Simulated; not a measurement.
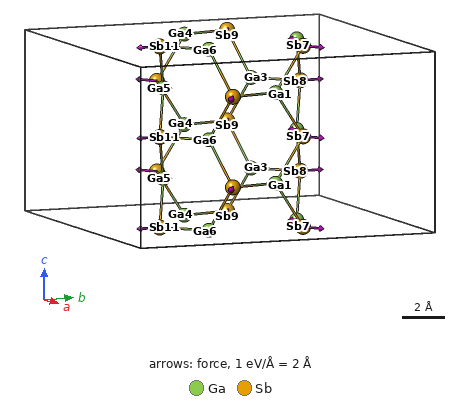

Starting geometry of a wire of composition GaSb with the computed forces as purple arrows. Style: ball-and-stick. Shown: the 2 repeat of the cell, with the vacuum cut short, slightly off an axis.

Case: (3,3) tube.

The calculation used DFT PBE, scalar-relativistic, plane waves, PAW.

Input file:
```yaml
crystal:
  lattice:
    - [16.0, 0.0, 0.0]
    - [0.0, 16.6, 0.0]
    - [0.0, 0.0, 4.3757281186]
  atoms:
    - { symbol: Ga, position: [0.692069625, 0.5673808447, 0.5] }
    - { symbol: Ga, position: [0.5354930321, 0.6940154099, 0.0] }
    - { symbol: Ga, position: [0.3434234071, 0.6266345652, 0.5] }
    - { symbol: Ga, position: [0.307930375, 0.4326191553, 0.0] }
    - { symbol: Ga, position: [0.4645069679, 0.3059845901, 0.5] }
    - { symbol: Ga, position: [0.6565765929, 0.3733654348, 0.0] }
    - { symbol: Sb, position: [0.6899338463, 0.6536129353, 0.0] }
    - { symbol: Sb, position: [0.4569454924, 0.735348671, 0.5] }
    - { symbol: Sb, position: [0.2670116461, 0.5817357357, 0.0] }
    - { symbol: Sb, position: [0.3100661537, 0.3463870647, 0.5] }
    - { symbol: Sb, position: [0.5430545076, 0.264651329, 0.0] }
    - { symbol: Sb, position: [0.7329883539, 0.4182642643, 0.5] }
basis:
  ecutwfc: 420
kpoints:
  mp_grid: { grid: [1, 1, 11] }
hamiltonian:
  xc: pbe
scf:
  occupations: { method: gaussian, width: 0.05 }
output:
  forces: true
  stress: true
  eigenvalues: true
  populations: true
  write_density: true
  write_potential: true
  elf: true
  volumetric_format: npy
relax:
  adjacent_minimum: "off"
  f_tol: 0.02
  max_steps: 45
  cell: { fix: [a, b, alpha, beta, gamma], stress_tol: 0.03 }
```

Command:
```bash
dft run input.yaml --threads 4 --pin off --max-ram 11264MiB --backend cpu --events-out ev --progress --plain --runs-dir out
```

Q: Is this structure relaxed? If not, where do the atoms go?

A: It isn't relaxed: the largest force vector, on Sb atoms, is 0.63 eV/Å. The final displacements follow the starting forces only in part (cosine between the two patterns 0.78). The largest moves relative to the structure's centre, 0.16 Å, are those of Sb7, Sb8, Sb9, Sb10, Sb11 and Sb12. By element the largest moves are Sb 0.16 Å, Ga 0.06 Å. Along the periodic axis the drawn cell goes c 8.751 → 8.579 Å (−2.0 %). Among the contacts that change: Ga1–Sb12 2.560 → 2.631 Å, Ga1–Sb7 2.615 → 2.644 Å. Bond angles that change, for instance: Ga6–Sb12–Ga6 113.6° → 108.4°, Sb7–Ga1–Sb7 113.6° → 108.4°. Over 3 accepted moves (4 points after the start) the energy falls by 0.273 eV per cell of the calculation. Largest force component: 0.63 eV/Å at the start, 0.013 eV/Å at the end. At 1 point the geometry stayed and the basis and grid were re-selected for the new cell (energy shift of 1.4 meV per cell of the calculation at most each time).

The PBE cell relaxation behind this (12 atoms in its input) took 2.1 min on 4 threads of Arm Neoverse V1, with a peak memory of 3 GiB. The host was shared, and the program was a development build.
